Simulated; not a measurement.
System: wurtzite SiC, space group P6_3mc, 4 atoms in the cell, relaxed with r2SCAN; a = 3.075 Å, c = 5.048 Å (hexagonal axes). Starting point: PBE, built-in PAW set, no spin polarisation, no spin-orbit coupling, 6×6×4 k mesh, 420 eV cutoff, fixed occupations. Many-body step: G0W0 with empty bands 67, screening cutoff 80 eV and frequency treatment contour deformation.

In PBE the smallest gap over these k points is 2.27 eV, with direct gaps of 3.97 eV at M, 4.80 eV at Γ and 6.11 eV at K.

### What does G0W0 give?

Over the k points that were corrected, the smallest gap goes from 2.27 eV in PBE (Γ to K) to 2.82 eV in G0W0 (Γ to K), a change of +0.55 eV (+24 %). Counted from the valence top, the lowest empty level moves by +0.68 eV at M, +0.96 eV at Γ and +0.55 eV at K; over the 12 points that were corrected the shifts run from +0.55 to +0.97 eV: a spread of 0.42 eV on a mean of 0.78 eV, so one scissor shift doesn't describe this level. Only two empty levels a point were corrected, so a higher one could drop under them. The top filled level also moves against the valence top, by −0.39 eV at K. Down to 4.0 eV under the top, the filled levels drop by about 0.10 eV more for each eV of depth, so the valence band is stretched by about 10 %.

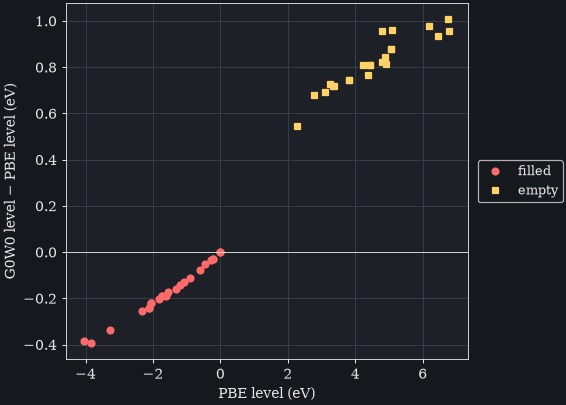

Change of each level from PBE to G0W0 against its PBE energy, both sets counted from their own valence top.

| k point | PBE direct gap (eV) | G0W0 direct gap (eV) |
| --- | --- | --- |
| M | 3.97 | 4.79 |
| Γ | 4.80 | 5.76 |
| K | 6.11 | 7.05 |

The k mesh is thin for GW. Bands, cutoffs and mesh are finite, so these values aren't at the basis limit.

Time and hardware: the run behind this (4 atoms in its input) took 10 s of wall time on 2 threads of Intel Xeon 6975P-C (Granite Rapids), with a peak memory of 0.44 GiB. Command: `dft run input.yaml --threads 2 --pin off --max-ram 3686MiB --backend cpu --events-out ev --progress --plain --runs-dir out`. The host was shared, and the program was a development build.
